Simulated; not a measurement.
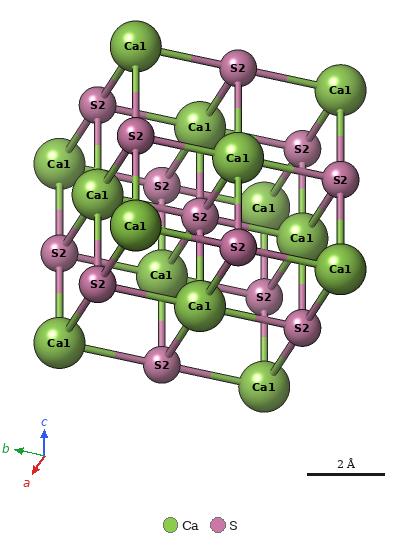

Fig. 1: The input geometry (ball-and-stick view of the cell 4 times as large as that of the calculation, set on its symmetry axes, seen at an oblique angle; atoms are numbered from 1 in the order of the input). An atom can appear more than once, as a periodic image. Near neighbours in the periodic cell (some may lie outside the picture): Ca has 6 S at 2.85 Å; S has 6 Ca at 2.85 Å.

Run report: CaS, GW calculation

CaS (Fm-3m, 2 atoms in the cell), computed with G0W0 on PBE, plane waves, PAW, no spin polarisation.

The structure was built on a prototype by a generator. The geometry comes from this level: r2SCAN. Figures and captions count atoms from 1; the log counts them from 0 in places.

The program's output:
```
Engine: dft, aarch64-unknown-linux-gnu
Pseudopotentials: kind: paw
Pseudopotential: Ca, paw, valence charge 10, recommended cutoff 420 eV (normal), Ca.paw
Pseudopotential: S, paw, valence charge 6, recommended cutoff 420 eV (normal), S.paw
Functional definition: PBE
  parameter kappa = 0.804
  parameter beta = 0.06672455060314922
  exchange = pbe_x(kappa = kappa, mu = beta*pi^2/3)
  correlation = pbe_c(beta = beta)
Crystal: 2 atoms, lattice volume = 46.198 Å³
Basis set: ecut = 420 eV, 893 PW (Γ)
Bands: 12, of which v1, the nominal top of the filled ones, is band 8 counted from 1 (7 counted from 0)
Symmetry: 48 space group operations
Space group: Fm-3m (ITA 225), of the structure as read, at distance tolerance 3.6e-5 Å
k-points: 8 of 64
Non-local potential: Ca, projectors of the file, l = 0: 3, l = 1: 2, l = 2: 2
Non-local potential: S, projectors of the file, l = 0: 2, l = 1: 2, l = 2: 2
PAW form: soft (Blöchl's): semilocal exchange-correlation on the pseudo side does not see the compensation charge
PAW one-centre angular grid: Ca, 110 points (default); XC on 64 Gauss nodes
PAW one-centre angular grid: S, 110 points (default); XC on 64 Gauss nodes
Initial density: superposition of atomic densities (neutral atoms: chi_scale 0, normalization atom), corrected by the library's trained network
Initial wavefunctions: pseudopotential atomic-orbital guess
Functional: x = pbe(κ = 0.804, μ = 0.2195149727645171), c = pbe(β = 0.06672455060314922)
SCF iter   1: F=—  HF=-2723.250631 eV  |F-HF|=—  |Δ(HF+E_count)|=         —  Δρ=4.87e-4  dr2=1.57e-4  ethr=1.77e-3  ⟨swp⟩=5.0  Hψ=547  notcnv=0  defer=4
preconditioner: auto → none  [insulator: Δε(μ)=2.358 eV  Ē_g=16.324 eV  n_scr=14 (ndim 8)  ℏωp=20.4 eV  f_vac=0.000  ε∞_Penn≈2.6]
SCF iter   2: F=—  HF=-2723.250459 eV  |F-HF|=—  |Δ(HF+E_count)|=   1.72e-4  Δρ=4.54e-4  dr2=1.54e-4  ethr=9.83e-7  ⟨swp⟩=2.2  Hψ=246  notcnv=0  defer=13
SCF iter   3: F=—  HF=-2723.250417 eV  |F-HF|=—  |Δ(HF+E_count)|=   4.16e-5  Δρ=2.02e-4  dr2=2.22e-5  ethr=9.63e-7  ⟨swp⟩=2.1  Hψ=136  notcnv=0  defer=10
SCF iter   4: F=—  HF=-2723.250437 eV  |F-HF|=—  |Δ(HF+E_count)|=   2.00e-5  Δρ=7.68e-5  dr2=4.58e-6  ethr=1.39e-7  ⟨swp⟩=2.0  Hψ=174  notcnv=0  defer=12
SCF iter   5: F=—  HF=-2723.250437 eV  |F-HF|=—  |Δ(HF+E_count)|=   3.50e-9  Δρ=4.13e-5  dr2=1.39e-6  ethr=2.86e-8  ⟨swp⟩=2.2  Hψ=129  notcnv=0  defer=8
SCF iter   6: F=—  HF=-2723.250437 eV  |F-HF|=—  |Δ(HF+E_count)|=   2.40e-7  Δρ=2.18e-5  dr2=3.85e-7  ethr=8.71e-9  ⟨swp⟩=1.9  Hψ=109  notcnv=0  defer=6
SCF iter   7: F=-2723.250437 eV  HF=-2723.250437 eV  |F-HF|=6.20e-8  |Δ(HF+E_count)|=   1.05e-7  Δρ=9.54e-6  dr2=7.34e-8  ethr=6.25e-10  ⟨swp⟩=3.6  Hψ=447  notcnv=0
SCF 1 converged in 7 iterations: F = -2723.250437 eV  dr2 = 7.34e-8
  greatest PAW one-centre occupation: 0.995 electrons in one spin orbital (limit 2), on the Ca atom at site 0 (counted from 0), in its partial waves of l = 0
NSCF: frozen V_eff on 8 k-points
G₀W₀ screening: q 1/8
G₀W₀ screening: q 2/8 (q-point 5)
G₀W₀ screening: q 3/8 (q-point 6)
G₀W₀ screening: q 4/8 (q-point 2)
G₀W₀ screening: q 5/8 (q-point 4)
G₀W₀ screening: q 6/8 (q-point 8)
G₀W₀ screening: q 7/8 (q-point 3)
G₀W₀ screening: q 8/8 (q-point 7)
G₀W₀ self-energy: k 1/6
G₀W₀ self-energy: k 2/6
G₀W₀ self-energy: k 3/6
G₀W₀ self-energy: k 4/6
G₀W₀ self-energy: k 5/6
G₀W₀ self-energy: k 6/6
NSCF: frozen V_eff on 1 k-points
SCF converged after 7 iterations
Free energy (F): -2723.250437 eV
Harris-Foulkes:  -2723.250437 eV  (|F-HF|=6.20e-8)
Internal energy: -2723.250437 eV  (E = F + TS)
E sigma→0 (E₀):  -2723.250437 eV
Fermi energy:    5.973710 eV
--- Per-component energies (eV) ---
  E_band       = -134.663288
  E_kinetic    = 386.617225
  E_local      = -824.030205  (includes V_loc(G=0)·N_el)
  E_nonlocal   = 91.663056
  E_hartree    = 270.708704
  E_xc         = -236.064326
  E_vxc        = -260.876810  (∫ρ·V_xc dr)
  E_paw        = -1458.669259  (= ΣΔE_a)
  E_vpaw       = -69.457474  (= ΣTr[D̂ρ^β])
  E_aug_tail   = -0.000004  (compensation charges beyond the density's cutoff)
  E_ewald      = -953.475627
  E_smearing   = -0.000000  (= −TS)
  E_closure    = 0.000000  (closes the sum)
  Σ components = -2723.250437   (vs F -2723.250437, Δ=0.00e0)
--- Band table (eV; the first three rows and the last of 8) ---
  k-point 0: bands = ["-33.2524", "-14.2309", "-14.2309", "-14.2309", "-5.3437", "5.9737", "5.9737", "5.9737", "10.1213", "10.1282", "10.1282", "10.1282"]
  k-point 1: bands = ["-33.2467", "-14.3150", "-14.2374", "-14.2374", "-4.9649", "4.1528", "5.3080", "5.3080", "10.2501", "10.9323", "10.9323", "12.1335"]
  k-point 2: bands = ["-33.2411", "-14.3961", "-14.2439", "-14.2439", "-4.5378", "2.8853", "4.8213", "4.8213", "11.1811", "12.0245", "12.1554", "12.1554"]
  k-point 7: bands = ["-33.2375", "-14.3157", "-14.3157", "-14.2890", "-4.6058", "4.1933", "4.1933", "4.4276", "10.7893", "10.7893", "11.9542", "12.3813"]
--- G₀W₀: contour deformation, 6 samples at zero and on the imaginary axis and 2 off it, 64 q-points, 137 empty bands' worth ---
  eigenvalues of the whole cell's RPA ε∞ on this k-mesh (on a slab, of 1 + 4πα/V) = 5.0245, 5.0245, 5.0245; static W/v taken at q = 0 is 0.199026
  bands read: the sum over 145 bands ends inside a degenerate multiplet in 4 slots, whose members it reads at an even weight; the widest, k=1: bands 145 to 146 (counted from 1) at 1/2 each
  gw.qp_kpoints: band_edges: 6 of 8 stored k-points solved, in 1 pass; an edge of the gap read off the rows below is read off those points alone
    valence top: of the k-points left out ik 4 came nearest to being solved in a further pass, in band 8 (counted from 1, as in the quasiparticle table): it holds the edge there only if its correction is more favourable than any solved in that band by at least 0.959 eV; those differ by 0.123 eV
    conduction bottom: of the k-points left out ik 4 came nearest to being solved in a further pass, in band 9 (counted from 1, as in the quasiparticle table): it holds the edge there only if its correction is more favourable than any solved in that band by at least 0.958 eV; those differ by 0.900 eV
    ik  band        ε_KS         Σx   Σc(E_QP)       V_xc       Z   E_QP_lin       E_QP  E_QP is
     0     7      5.9737   -18.1527     2.0844   -15.1641  0.7635     5.0576     5.0696  root
     0     8      5.9737   -18.1527     2.0844   -15.1641  0.7635     5.0576     5.0696  root
     0     9     10.1213    -6.6069    -4.1110   -11.0599  0.8008    10.4648    10.4633  root
     0    10     10.1282    -6.5960    -4.8378   -12.7099  0.7845    11.4330    11.4043  root
     1     7      5.3080   -17.5472     2.1538   -14.5185  0.7592     4.4208     4.4331  root
     1     8      5.3080   -17.5472     2.1538   -14.5185  0.7592     4.4208     4.4331  root
     1     9     10.2501    -6.1835    -4.5313   -11.6394  0.7896    11.1885    11.1746  root
     1    10     10.9323    -7.0241    -5.1958   -13.6529  0.7738    12.4076    12.3654  root
     2     7      4.8213   -17.3750     2.3148   -14.1702  0.7539     3.9174     3.9314  root
     2     8      4.8213   -17.3750     2.3148   -14.1702  0.7539     3.9174     3.9314  root
     2     9     11.1811    -5.1198    -3.9944    -9.4164  0.7985    11.4847    11.4834  root
     2    10     12.0245    -8.1032    -5.7946   -15.4905  0.7488    13.6869    13.6173  root
     3     7      5.4417   -17.7406     2.2015   -14.5961  0.7608     4.4848     4.4988  root
     3     8      5.4417   -17.7406     2.2015   -14.5961  0.7608     4.4848     4.4988  root
     3     9      9.0767    -5.8743    -4.3421   -11.1696  0.7960    10.0432    10.0299  root
     3    10     11.1090    -8.4426    -5.0375   -15.1433  0.7789    12.8240    12.7723  root
     6     7      5.1671   -17.8464     2.3636   -14.4852  0.7580     4.1527     4.1695  root
     6     8      5.1671   -17.8464     2.3636   -14.4852  0.7580     4.1527     4.1695  root
     6     9      8.3289    -5.6464    -4.0528   -10.4974  0.8014     9.1354     9.1272  root
     6    10     11.5564    -8.7732    -5.2924   -15.8605  0.7727    13.4178    13.3513  root
     7     7      4.1933   -17.0284     2.6005   -13.3742  0.7506     3.1168     3.1397  root
     7     8      4.4276   -17.1750     2.4752   -13.7145  0.7502     3.4234     3.4423  root
     7     9     10.7893    -7.1214    -4.9055   -13.2290  0.7750    12.0200    11.9914  root
     7    10     10.7893    -7.1214    -4.9055   -13.2290  0.7750    12.0200    11.9914  root
```

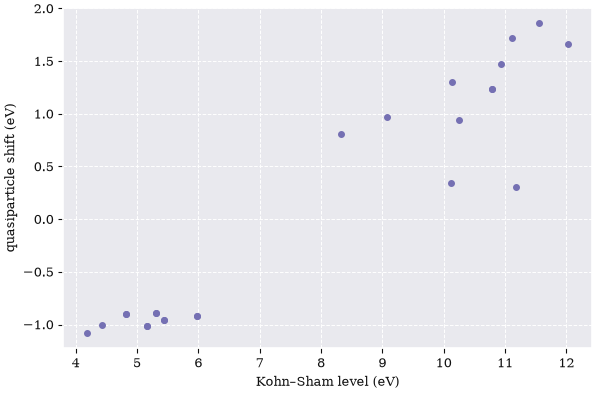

Fig. 2: Quasiparticle corrections (linearised) against the Kohn–Sham levels, for the bands and k-points computed. On this mesh the gap goes from 2.36 to 4.06 eV.

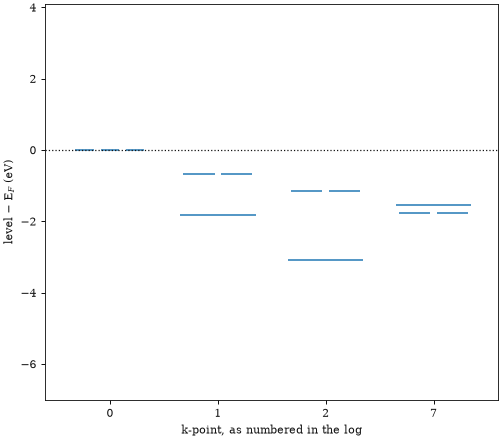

Fig. 3: Kohn–Sham levels near the Fermi level (dotted) at the few k-points that the log prints; levels within 0.02 eV of each other stand side by side. Among these points the highest filled and lowest empty levels are 4.15 eV apart; the gap on the full mesh, 2.36 eV, has an edge at a point that isn't printed.

The run was set up as follows.

The input:
```yaml
crystal:
  lattice:
    - [0.0, 2.8479450818, 2.8479450818]
    - [2.8479450818, 0.0, 2.8479450818]
    - [2.8479450818, 2.8479450818, 0.0]
  atoms:
    - { symbol: Ca, position: [0.0, 0.0, 0.0] }
    - { symbol: S, position: [0.5, 0.5, 0.5] }
kpoints:
  mp_grid: { grid: [4, 4, 4] }
hamiltonian:
  xc: pbe
scf:
  occupations: { method: fixed }
gw:
  n_empty_bands: 137
  ecut_chi: 120
  qp_bands: [v2, c2]
  qp_kpoints: band_edges
  screening: { model: contour_deformation }
```

Launched with:
```bash
dft run input.yaml --threads 2 --pin off --max-ram 2211MiB --backend cpu --events-out ev --progress --plain --runs-dir out
```

Results in brief:

- outcome: converged
- space group (tolerance 0.01 Å): Fm-3m (225)
- electrons treated: 16
- free energy: −2723.2504 eV
- Fermi energy: 5.974 eV
- gap on the k-point mesh: 2.36 eV
- quasiparticle gap on the mesh: 4.06 eV
- hardware: 2 threads of Arm Neoverse V1, 24 GiB of memory available, shared host
- wall time: 7.8 s (CPU time 14 s)
- peak memory: 0.32 GiB

The GW levels are not extrapolated in basis or mesh.
